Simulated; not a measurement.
System: SnO.

Computed with an electronic-structure code: relaxed lattice of one prototype by several density functionals, zero stress, symmetry kept, spin-unpolarised plane waves.

- prototype: rocksalt
- atoms in cell: 2
- periodic directions: 3

Predict the volume per atom by functional. The cases: HSE06; r2SCAN; PBEsol; PBE; LDA.

The least value, 15.524 Å³, is that of LDA, and the largest, 16.753 Å³, that of PBE.

| functional | volume per atom (Å³) | lattice constant a (Å) |
| --- | --- | --- |
| HSE06 | 16.291 | 5.070 |
| r2SCAN | 16.329 | 5.074 |
| PBEsol | 15.957 | 5.035 |
| PBE | 16.753 | 5.118 |
| LDA | 15.524 | 4.989 |

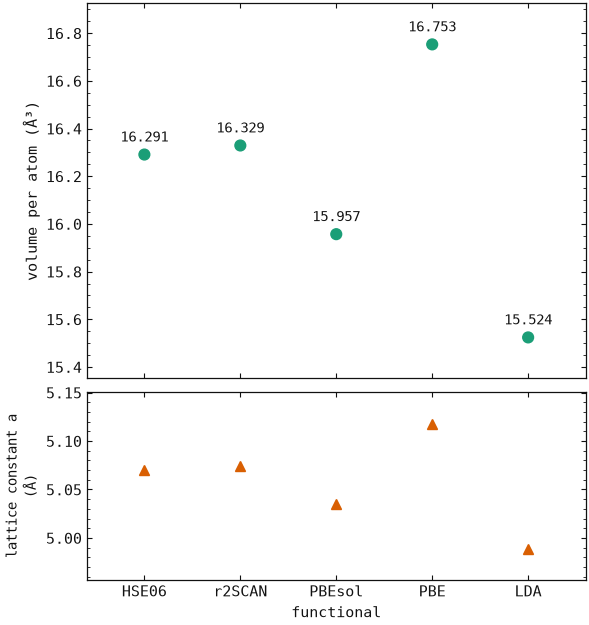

Run times: 5 timed runs behind this took 3.8 to 61 s of wall time each (median 6.4 s), on 2 threads of Intel Xeon Platinum 8488C (Sapphire Rapids). Shared hosts; development build.
